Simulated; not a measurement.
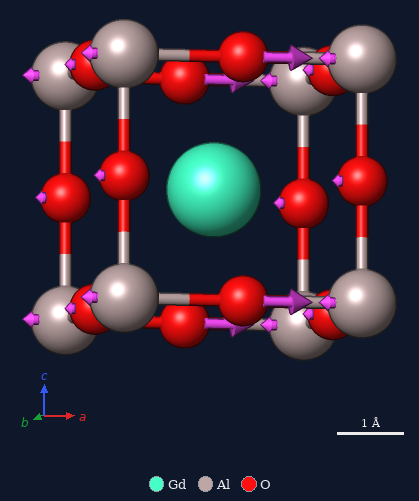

One vibrational mode of a crystal of GdAlO$_{3}$ (a generated structure) at the zone centre. The pink arrows are the displacements of the atoms (eigenvector over the root of the mass), of arbitrary overall length and sign. Style: ball-and-stick. Shown: the cell of the calculation, from a free direction. Only the shorter bonds are drawn.

The calculation used an electronic-structure code, DFT PBE, scalar-relativistic, plane waves, PAW. Set-up: plane-wave cutoff 420 eV; k-point mesh 8 × 8 × 8; occupations gaussian; smearing width 0.02 eV; collinear spin.

Frequencies are those without the non-analytic (LO–TO) term.

> Give the symmetry, activity and frequency of this mode.

This is the T₁u mode (triply degenerate; one member of the set is drawn) at 21.7 THz, the highest optical level (1 lower level is imaginary, so the structure is unstable), infrared-active by symmetry. The Gd atoms stay at rest; all motion is along a; it stretches the shortest Al–O bonds (1.87 Å); the kinetic energy is shared as O 86 %, Al 14 %. Its infrared intensity is 19 (D/Å)²/amu for the set.

Time and hardware: the PBE phonon run behind this took 8.7 min of wall time on one thread of Intel Xeon 6975P-C (Granite Rapids), with a peak memory of 1.7 GiB. The command was `dft run input.yaml --threads 1 --pin off --max-ram 2560MiB --backend cpu --events-out ev --progress --plain --runs-dir out`. The host was shared, so the time is rough. The program was a development build.
